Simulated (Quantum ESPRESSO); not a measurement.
# TiP: 7 runs along one coordinate

System: TiP (F-43m, 2 atoms in the cell).
Method: Kohn-Sham DFT of a periodic cell, PBE, SSSP 1.3 efficiency PBE, no spin polarisation (Quantum ESPRESSO 7.5).

The 7 runs differ only in the geometry, by an even scaling of the cell at fixed fractional positions. The structure was built on a prototype by a generator; it need not be a known phase.

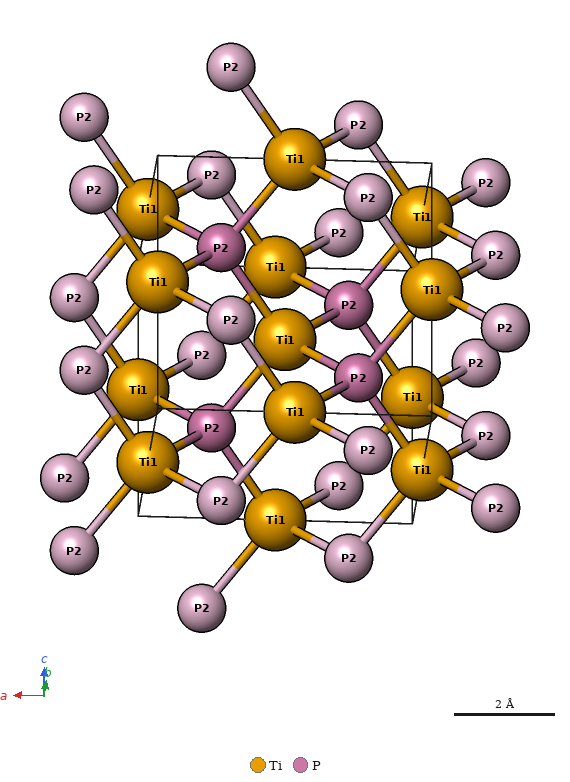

Figure 1. The structure of run 4 (ball-and-stick view of the cell 4 times as large as that of the calculation, set on its symmetry axes, seen at an oblique angle; neighbours outside the cell are drawn fainter; atoms are numbered from 1 in the order of the input).

**The input of run 4**
```
&CONTROL
  calculation = 'scf'
  prefix = 'pwscf'
  outdir = './tmp'
  pseudo_dir = './pseudo'
  tprnfor = .true.
  tstress = .true.
  disk_io = 'low'
/
&SYSTEM
  ibrav = 0
  nat = 2
  ntyp = 2
  ecutwfc = 55
  ecutrho = 440
  nbnd = 15
  occupations = 'smearing'
  smearing = 'fd'
  degauss = 0.00367493
/
&ELECTRONS
  conv_thr = 4d-10
  electron_maxstep = 120
  mixing_beta = 0.5
/
ATOMIC_SPECIES
Ti    47.8670 ti_pbe_v1.4.uspp.F.UPF
P     30.9738 P.pbe-n-rrkjus_psl.1.0.0.UPF
CELL_PARAMETERS angstrom
   0.0000000000    2.7753000000    2.7753000000
   2.7753000000    0.0000000000    2.7753000000
   2.7753000000    2.7753000000    0.0000000000
ATOMIC_POSITIONS crystal
Ti     0.5000000000    0.5000000000    0.5000000000
P      0.2500000000    0.2500000000    0.2500000000
K_POINTS automatic
8 8 8 0 0 0
```

**File pp_density.in of run 4**
```
&INPUTPP
  prefix = 'pwscf'
  outdir = './tmp'
  filplot = 'density.dat'
  plot_num = 0
/
&PLOT
  nfile = 1
  filepp(1) = 'density.dat'
  iflag = 3
  output_format = 6
  fileout = 'density.cube'
/
```

**File pp_potential.in of run 4**
```
&INPUTPP
  prefix = 'pwscf'
  outdir = './tmp'
  filplot = 'potential.dat'
  plot_num = 11
/
&PLOT
  nfile = 1
  filepp(1) = 'potential.dat'
  iflag = 3
  output_format = 6
  fileout = 'potential.cube'
/
```

Command:
```bash
OMP_NUM_THREADS=1 pw.x -in pw.in > pw.out
OMP_NUM_THREADS=1 pp.x -in pp_density.in > pp_density.out
OMP_NUM_THREADS=1 pp.x -in pp_potential.in > pp_potential.out
```

Run 6 has the same physical settings and fractional positions; its lattice vectors (Å) are:
```
   0.000000    2.811821    2.811821
   2.811821    0.000000    2.811821
   2.811821    2.811821    0.000000
```

**Results, with one run withheld**

```csv
run,volume per atom (Å³),"free energy per atom, from the lowest run given (meV)",pressure (GPa)
1,20.094,23.51,6.12
2,20.521,10.19,3.89
3,20.949,2.53,1.87
4,21.376,0.00,0.04
5,21.804,2.12,−1.62
6,22.231,?,?
7,22.659,18.61,−4.48
```

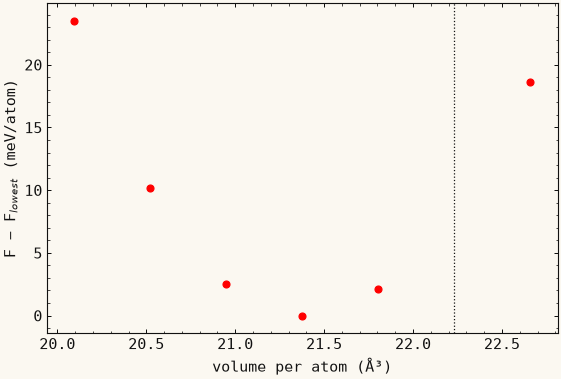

Figure 2. Free energy per atom of the runs given; the dotted line marks run 6.

What should run 6 give?

A cubic polynomial in V^(−2/3) (the Birch–Murnaghan form), fitted to the 6 runs given, misses them by under 0.01 meV per atom. With x = V^(−2/3) − 0.13052 Å⁻², it reads F = 0.41789 + 1140.4 x + 7.7394e+05 x² − 1.8946e+05 x³ (meV per atom). At run 6 it gives 8.45 meV per atom, and the run itself gives 8.45. The slope of the fit gives a pressure −dF/dV of −3.11 GPa there, and the run prints −3.12 GPa. The fit has its minimum at 21.388 Å³ per atom, where V d²F/dV² gives 86.8 GPa: the bulk modulus at this level, since symmetry fixes the shape and the positions.

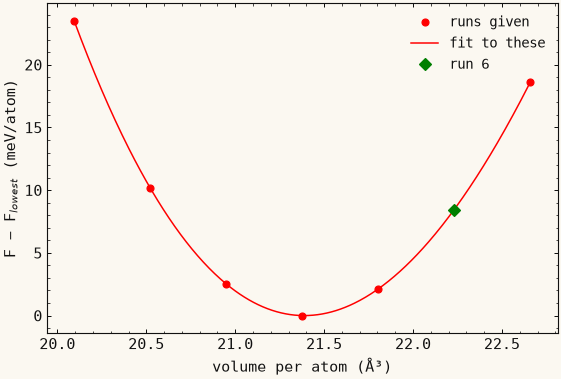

Figure 3. The fit and the withheld run.

**Some lines of the output (run 6)**
```
[...]
     total energy              =    -133.12762745 Ry
     total energy              =    -133.11247877 Ry
     total energy              =    -133.36018473 Ry
     total energy              =    -133.37002406 Ry
     total energy              =    -133.37064557 Ry
     total energy              =    -133.37068906 Ry
     total energy              =    -133.37068998 Ry
     total energy              =    -133.37069021 Ry
     total energy              =    -133.37069022 Ry
     the Fermi energy is     7.5805 ev
!    total energy              =    -133.37069022 Ry
     The total energy is F=E-TS. E is the sum of the following terms:
     Computing stress (Cartesian axis) and pressure
          total   stress  (Ry/bohr**3)                   (kbar)     P=      -31.21
```

Notes on the run: negative rho.

Cost: 7 timed runs behind this (PBE single point; inputs of 2 atoms) took 34 to 40 s of wall time each (median 37 s), on one thread of AMD EPYC (Zen 3). The hosts were shared with other jobs.
